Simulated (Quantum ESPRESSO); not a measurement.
## Single-point calculation, with input and output: ZnO (part 1 of 2)

- system: ZnO (Pm-3m, 2 atoms in the cell)
- method: Kohn-Sham DFT of a periodic cell, PBE, SSSP 1.3 efficiency PBE, no spin polarisation (Quantum ESPRESSO 7.5)

The structure was built on a prototype by a generator; it need not be a known phase.

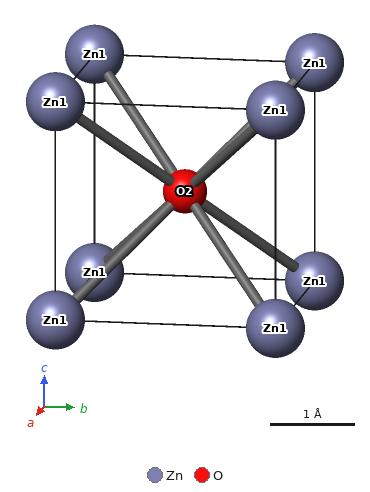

**Figure 1.** The structure (ball-and-stick view of the cell of the calculation, seen slightly off an axis; atoms are numbered from 1 in the order of the input). Near neighbours in the crystal (not all of them lie inside the picture): Zn has 8 O at 2.33 Å; O has 8 Zn at 2.33 Å.

## Results in brief

```json
{"quantity": "outcome", "value": "converged"}
{"quantity": "space group (tolerance 0.01 Å)", "value": "Pm-3m (221)"}
{"quantity": "electrons treated", "value": "26"}
{"quantity": "free energy", "value": "−6846.1143 eV"}
{"quantity": "Fermi energy", "value": "12.651 eV"}
{"quantity": "gap on the k-point mesh", "value": "none (metallic)"}
{"quantity": "pressure", "value": "0.06 GPa"}
{"quantity": "largest force (length of the vector)", "value": "under 0.001 eV/Å"}
{"quantity": "hardware", "value": "1 thread of Arm Neoverse V2, 24 GiB of memory available, shared host"}
{"quantity": "wall time", "value": "11 s"}
{"quantity": "peak memory", "value": "0.12 GiB"}
```

## The input
```
&CONTROL
  calculation = 'scf'
  prefix = 'pwscf'
  outdir = './tmp'
  pseudo_dir = './pseudo'
  tprnfor = .true.
  tstress = .true.
  disk_io = 'nowf'
/
&SYSTEM
  ibrav = 0
  nat = 2
  ntyp = 2
  ecutwfc = 55
  ecutrho = 440
  nbnd = 20
  occupations = 'smearing'
  smearing = 'fd'
  degauss = 0.00367493
/
&ELECTRONS
  conv_thr = 4d-10
  electron_maxstep = 120
  mixing_beta = 0.5
/
ATOMIC_SPECIES
Zn    65.3800 Zn_pbe_v1.uspp.F.UPF
O     15.9990 O.pbe-n-kjpaw_psl.0.1.UPF
CELL_PARAMETERS angstrom
   2.6882100000    0.0000000000    0.0000000000
   0.0000000000    2.6882100000    0.0000000000
   0.0000000000    0.0000000000    2.6882100000
ATOMIC_POSITIONS crystal
Zn     0.0000000000    0.0000000000    0.0000000000
O      0.5000000000    0.5000000000    0.5000000000
K_POINTS automatic
10 10 10 0 0 0
```

Command:
```bash
OMP_NUM_THREADS=1 pw.x -in pw.in > pw.out
```

## The program's output
```
This program is part of the open-source Quantum ESPRESSO suite
     for quantum simulation of materials; please cite
         "P. Giannozzi et al., J. Phys.:Condens. Matter 21 395502 (2009);
         "P. Giannozzi et al., J. Phys.:Condens. Matter 29 465901 (2017);
         "P. Giannozzi et al., J. Chem. Phys. 152 154105 (2020);
          URL
     in publications or presentations arising from this work. More details at

     file O.pbe-n-kjpaw_psl.0.1.UPF: wavefunction(s)  2P renormalized
     Message from routine setup:
     using ibrav=0 with symmetry is DISCOURAGED, use correct ibrav instead

     G-vector sticks info
     --------------------
     sticks:   dense  smooth     PW     G-vecs:    dense   smooth      PW
     Sum         885     437    145                20341     7123    1357

     Using Slab Decomposition

     bravais-lattice index     =            0
     lattice parameter (alat)  =       5.0800  a.u.
     unit-cell volume          =     131.0950 (a.u.)^3
     number of atoms/cell      =            2
     number of atomic types    =            2
     number of electrons       =        26.00
     number of Kohn-Sham states=           20
     kinetic-energy cutoff     =      55.0000  Ry
     charge density cutoff     =     440.0000  Ry
     scf convergence threshold =      4.0E-10
     mixing beta               =       0.5000
     number of iterations used =            8  plain     mixing
     Exchange-correlation= SLA  PW   PBX  PBC
                           (   1   4   3   4   0   0   0)

     celldm(1)=   5.079981  celldm(2)=   0.000000  celldm(3)=   0.000000
     celldm(4)=   0.000000  celldm(5)=   0.000000  celldm(6)=   0.000000

     crystal axes: (cart. coord. in units of alat)
               a(1) = (   1.000000   0.000000   0.000000 )
               a(2) = (   0.000000   1.000000   0.000000 )
               a(3) = (   0.000000   0.000000   1.000000 )

     reciprocal axes: (cart. coord. in units 2 pi/alat)
               b(1) = (  1.000000  0.000000  0.000000 )
               b(2) = (  0.000000  1.000000  0.000000 )
               b(3) = (  0.000000  0.000000  1.000000 )

     PseudoPot. # 1 for Zn read from file:
     Zn_pbe_v1.uspp.F.UPF
     Pseudo is Ultrasoft, Zval = 20.0
     Generated by new atomic code, or converted to UPF format
     Using radial grid of  943 points,  6 beta functions with:
                l(1) =   0
                l(2) =   0
                l(3) =   1
                l(4) =   1
                l(5) =   2
                l(6) =   2
     Q(r) pseudized with  8 coefficients,  rinner =    1.100   1.100   1.100
                                                       1.100   1.100

     PseudoPot. # 2 for O  read from file:
     O.pbe-n-kjpaw_psl.0.1.UPF
     Pseudo is Projector augmented-wave + core cor, Zval =  6.0
     Generated using "atomic" code by A. Dal Corso  v.5.0.99 svn rev. 10869
     Shape of augmentation charge: BESSEL
     Using radial grid of 1095 points,  4 beta functions with:
                l(1) =   0
                l(2) =   0
                l(3) =   1
                l(4) =   1
     Q(r) pseudized with 0 coefficients

     atomic species   valence    mass     pseudopotential
     Zn               20.00    65.38000     Zn( 1.00)
     O                 6.00    15.99900     O ( 1.00)

     48 Sym. Ops., with inversion, found

   Cartesian axes

     site n.     atom                  positions (alat units)
         1        Zn     tau(   1) = (   0.0000000   0.0000000   0.0000000  )
         2        O      tau(   2) = (   0.5000000   0.5000000   0.5000000  )

     number of k points=    56  Fermi-Dirac smearing, width (Ry)=  0.0037
                       cart. coord. in units 2pi/alat
        k(    1) = (   0.0000000   0.0000000   0.0000000), wk =   0.0020000
        k(    2) = (   0.0000000   0.0000000   0.1000000), wk =   0.0120000
        k(    3) = (   0.0000000   0.0000000   0.2000000), wk =   0.0120000
        k(    4) = (   0.0000000   0.0000000   0.3000000), wk =   0.0120000
        k(    5) = (   0.0000000   0.0000000   0.4000000), wk =   0.0120000
        k(    6) = (   0.0000000   0.0000000  -0.5000000), wk =   0.0060000
        k(    7) = (   0.0000000   0.1000000   0.1000000), wk =   0.0240000
        k(    8) = (   0.0000000   0.1000000   0.2000000), wk =   0.0480000
        k(    9) = (   0.0000000   0.1000000   0.3000000), wk =   0.0480000
        k(   10) = (   0.0000000   0.1000000   0.4000000), wk =   0.0480000
        k(   11) = (   0.0000000   0.1000000  -0.5000000), wk =   0.0240000
        k(   12) = (   0.0000000   0.2000000   0.2000000), wk =   0.0240000
        k(   13) = (   0.0000000   0.2000000   0.3000000), wk =   0.0480000
        k(   14) = (   0.0000000   0.2000000   0.4000000), wk =   0.0480000
        k(   15) = (   0.0000000   0.2000000  -0.5000000), wk =   0.0240000
        k(   16) = (   0.0000000   0.3000000   0.3000000), wk =   0.0240000
        k(   17) = (   0.0000000   0.3000000   0.4000000), wk =   0.0480000
        k(   18) = (   0.0000000   0.3000000  -0.5000000), wk =   0.0240000
        k(   19) = (   0.0000000   0.4000000   0.4000000), wk =   0.0240000
        k(   20) = (   0.0000000   0.4000000  -0.5000000), wk =   0.0240000
        k(   21) = (   0.0000000  -0.5000000  -0.5000000), wk =   0.0060000
        k(   22) = (   0.1000000   0.1000000   0.1000000), wk =   0.0160000
        k(   23) = (   0.1000000   0.1000000   0.2000000), wk =   0.0480000
        k(   24) = (   0.1000000   0.1000000   0.3000000), wk =   0.0480000
        k(   25) = (   0.1000000   0.1000000   0.4000000), wk =   0.0480000
        k(   26) = (   0.1000000   0.1000000  -0.5000000), wk =   0.0240000
        k(   27) = (   0.1000000   0.2000000   0.2000000), wk =   0.0480000
        k(   28) = (   0.1000000   0.2000000   0.3000000), wk =   0.0960000
        k(   29) = (   0.1000000   0.2000000   0.4000000), wk =   0.0960000
        k(   30) = (   0.1000000   0.2000000  -0.5000000), wk =   0.0480000
        k(   31) = (   0.1000000   0.3000000   0.3000000), wk =   0.0480000
        k(   32) = (   0.1000000   0.3000000   0.4000000), wk =   0.0960000
        k(   33) = (   0.1000000   0.3000000  -0.5000000), wk =   0.0480000
        k(   34) = (   0.1000000   0.4000000   0.4000000), wk =   0.0480000
        k(   35) = (   0.1000000   0.4000000  -0.5000000), wk =   0.0480000
        k(   36) = (   0.1000000  -0.5000000  -0.5000000), wk =   0.0120000
        k(   37) = (   0.2000000   0.2000000   0.2000000), wk =   0.0160000
        k(   38) = (   0.2000000   0.2000000   0.3000000), wk =   0.0480000
        k(   39) = (   0.2000000   0.2000000   0.4000000), wk =   0.0480000
        k(   40) = (   0.2000000   0.2000000  -0.5000000), wk =   0.0240000
        k(   41) = (   0.2000000   0.3000000   0.3000000), wk =   0.0480000
        k(   42) = (   0.2000000   0.3000000   0.4000000), wk =   0.0960000
        k(   43) = (   0.2000000   0.3000000  -0.5000000), wk =   0.0480000
        k(   44) = (   0.2000000   0.4000000   0.4000000), wk =   0.0480000
        k(   45) = (   0.2000000   0.4000000  -0.5000000), wk =   0.0480000
        k(   46) = (   0.2000000  -0.5000000  -0.5000000), wk =   0.0120000
        k(   47) = (   0.3000000   0.3000000   0.3000000), wk =   0.0160000
        k(   48) = (   0.3000000   0.3000000   0.4000000), wk =   0.0480000
        k(   49) = (   0.3000000   0.3000000  -0.5000000), wk =   0.0240000
        k(   50) = (   0.3000000   0.4000000   0.4000000), wk =   0.0480000
        k(   51) = (   0.3000000   0.4000000  -0.5000000), wk =   0.0480000
        k(   52) = (   0.3000000  -0.5000000  -0.5000000), wk =   0.0120000
        k(   53) = (   0.4000000   0.4000000   0.4000000), wk =   0.0160000
        k(   54) = (   0.4000000   0.4000000  -0.5000000), wk =   0.0240000
        k(   55) = (   0.4000000  -0.5000000  -0.5000000), wk =   0.0120000
        k(   56) = (  -0.5000000  -0.5000000  -0.5000000), wk =   0.0020000

     Dense  grid:    20341 G-vectors     FFT dimensions: (  36,  36,  36)

     Smooth grid:     7123 G-vectors     FFT dimensions: (  24,  24,  24)

     Check: negative core charge=   -0.000001

     Initial potential from superposition of free atoms

     starting charge      25.9999, renormalised to      26.0000
     Starting wfcs are   17 randomized atomic wfcs +    3 random wfcs

     Self-consistent Calculation

     iteration #  1     ecut=    55.00 Ry     beta= 0.50
     Davidson diagonalization with overlap
     ethr =  1.00E-02,  avg # of iterations =  3.8

     total energy              =    -503.00015912 Ry
     estimated scf accuracy    <       0.46287053 Ry

     iteration #  2     ecut=    55.00 Ry     beta= 0.50
     Davidson diagonalization with overlap
     ethr =  1.78E-03,  avg # of iterations =  2.0

     total energy              =    -503.13492096 Ry
     estimated scf accuracy    <       0.23988097 Ry

     iteration #  3     ecut=    55.00 Ry     beta= 0.50
     Davidson diagonalization with overlap
     ethr =  9.23E-04,  avg # of iterations =  1.9

     total energy              =    -503.17963007 Ry
     estimated scf accuracy    <       0.00420265 Ry

     iteration #  4     ecut=    55.00 Ry     beta= 0.50
     Davidson diagonalization with overlap
     ethr =  1.62E-05,  avg # of iterations =  2.7

     total energy              =    -503.18002701 Ry
     estimated scf accuracy    <       0.00076712 Ry

     iteration #  5     ecut=    55.00 Ry     beta= 0.50
     Davidson diagonalization with overlap
     ethr =  2.95E-06,  avg # of iterations =  2.2

     total energy              =    -503.18011928 Ry
     estimated scf accuracy    <       0.00001087 Ry

     iteration #  6     ecut=    55.00 Ry     beta= 0.50
     Davidson diagonalization with overlap
     ethr =  4.18E-08,  avg # of iterations =  2.2

     total energy              =    -503.18012134 Ry
     estimated scf accuracy    <       0.00000220 Ry

     iteration #  7     ecut=    55.00 Ry     beta= 0.50
     Davidson diagonalization with overlap
     ethr =  8.46E-09,  avg # of iterations =  1.1

     total energy              =    -503.18012150 Ry
     estimated scf accuracy    <       0.00000002 Ry

     iteration #  8     ecut=    55.00 Ry     beta= 0.50
     Davidson diagonalization with overlap
     ethr =  6.24E-11,  avg # of iterations =  2.0

     total energy              =    -503.18012151 Ry
     estimated scf accuracy    <          9.4E-10 Ry

     iteration #  9     ecut=    55.00 Ry     beta= 0.50
     Davidson diagonalization with overlap
     ethr =  3.62E-12,  avg # of iterations =  1.8

     End of self-consistent calculation

          k = 0.0000 0.0000 0.0000 (   895 PWs)   bands (ev):

  -112.2763 -66.4577 -66.4577 -66.4577  -5.9721   6.0101   6.0101   7.0839
     7.0839   7.0839  11.2910  11.2910  11.2910  11.6371  26.5748  26.5748
    29.8467  29.8467  29.8467  44.0295

          k = 0.0000 0.0000 0.1000 (   904 PWs)   bands (ev):

  -112.2762 -66.4594 -66.4576 -66.4576  -5.8731   6.0228   6.0269   7.0186
     7.0186   7.0871   9.9498  11.4084  11.4084  12.9016  25.6724  26.7195
    29.7146  29.7146  30.8410  41.0331

          k = 0.0000 0.0000 0.2000 (   896 PWs)   bands (ev):

  -112.2759 -66.4639 -66.4573 -66.4573  -5.5984   5.9535   6.0560   6.8597
     6.8597   7.0957   8.6509  11.7094  11.7094  14.1778  23.9198  27.1565
    29.3252  29.3252  32.9529  37.8717

          k = 0.0000 0.0000 0.3000 (   896 PWs)   bands (ev):

  -112.2755 -66.4693 -66.4569 -66.4569  -5.2212   5.4742   6.0974   6.6824
     6.6824   7.1062   8.0009  12.0741  12.0741  15.3793  21.9758  27.8874
    28.7708  28.7708  35.1607  35.6189

          k = 0.0000 0.0000 0.4000 (   880 PWs)   bands (ev):

  -112.2752 -66.4737 -66.4565 -66.4565  -4.8760   4.7913   6.1310   6.5510
     6.5510   7.1148   7.9230  12.3679  12.3679  16.6081  20.1251  28.2777
    28.2777  28.8669  32.9811  38.4356

          k = 0.0000 0.0000-0.5000 (   884 PWs)   bands (ev):

  -112.2751 -66.4755 -66.4564 -66.4564  -4.7320   4.4911   6.1439   6.5032
     6.5032   7.1180   7.9497  12.4805  12.4805  17.5447  18.9493  28.0813
    28.0813  29.5889  31.8568  39.7200

          k = 0.0000 0.1000 0.1000 (   905 PWs)   bands (ev):

  -112.2761 -66.4593 -66.4593 -66.4575  -5.7765   6.0335   6.0563   6.9440
     6.9933   7.0581   9.6431  10.9821  11.5125  13.6713  25.5628  26.0698
    29.6286  29.6853  31.7462  39.1950

          k = 0.0000 0.1000 0.2000 (   898 PWs)   bands (ev):

  -112.2758 -66.4637 -66.4590 -66.4571  -5.5090   5.9896   6.0901   6.7815
     6.8615   7.0571   8.7001  11.0379  11.7801  14.7998  23.9804  26.0909
    29.3548  29.7098  33.6973  37.1485

          k = 0.0000 0.1000 0.3000 (   901 PWs)   bands (ev):

  -112.2754 -66.4692 -66.4586 -66.4568  -5.1431   5.5625   6.1307   6.6517
     6.6990   7.0708   8.0549  11.3871  12.1050  15.8941  21.9848  26.3664
    28.9270  29.6874  35.2778  36.3808

          k = 0.0000 0.1000 0.4000 (   888 PWs)   bands (ev):

  -112.2751 -66.4736 -66.4582 -66.4564  -4.8097   4.9337   6.1703   6.5452
     6.5763   7.0830   7.9354  11.7153  12.3668  17.0367  20.0903  26.5736
    28.5209  29.7190  34.0150  38.8550

          k = 0.0000 0.1000-0.5000 (   892 PWs)   bands (ev):

  -112.2750 -66.4753 -66.4581 -66.4563  -4.6710   4.6530   6.1876   6.4982
     6.5314   7.0878   7.9510  11.8489  12.4670  18.1474  18.6886  26.6368
    28.3542  29.7888  33.4729  38.7617
```
